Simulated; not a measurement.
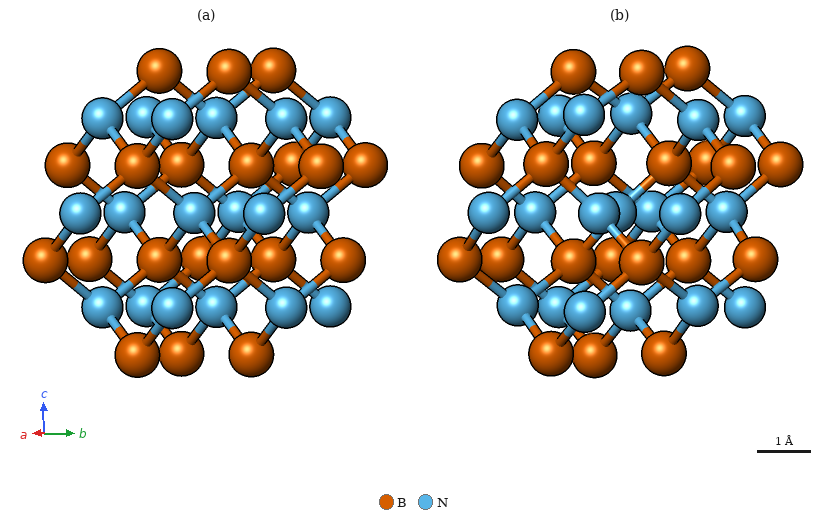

Left: perfect BN. Right: the same region with one point defect, after relaxing the atoms in a supercell of 64 sites. Style: ball-and-stick. Shown: the atoms within 3.8 Å of one point, from a free direction.

Level of theory: DFT, PBEsol, PAW, plane waves. Settings: plane-wave cutoff 420 eV; k-point mesh 1 × 1 × 1; mesh shifted by (0.25, 0.25, 0.25); collinear spin. Fermi-Dirac smearing of 0.01 eV. A uniform background neutralises the charged cell. The axes drawn are those of the host's conventional cell.

### What kind of defect was made?

An extra nitrogen atom is put between the host's atoms (an interstitial).

The charge state of the cell is −2.

### What does the relaxation do around it?

The N atom starts at a place that has, in the undisturbed host, about 4 B at 1.56 Å, 6 N at 1.80 to 1.81 Å around it and ends with 1 N at 1.31 Å, 2 B at 1.40 Å. Of the host's atoms, a nitrogen atom moves furthest from its site, by 0.65 Å. The N atom itself moves about 1.15 Å from where it was put, the exact value depending on how a shift of the host is counted. The cell's net moment is 1.00 μB.

Limits of the set-up: the periodic images lie only 7.2 Å apart, so the values are limited by the cell's size; the cell is charged, on a uniform background, and energies carry no finite-size correction.

Time and hardware: the PBEsol relaxation behind this (65 atoms in its input) took 2.6 min of wall time on 7 threads of Arm Neoverse V2. Command: `dft run in.yaml --threads 7 --pin off --max-ram 13300MiB --runs-dir r --events-out ev --progress --plain`. The machine was shared with other jobs. The program was a development build.
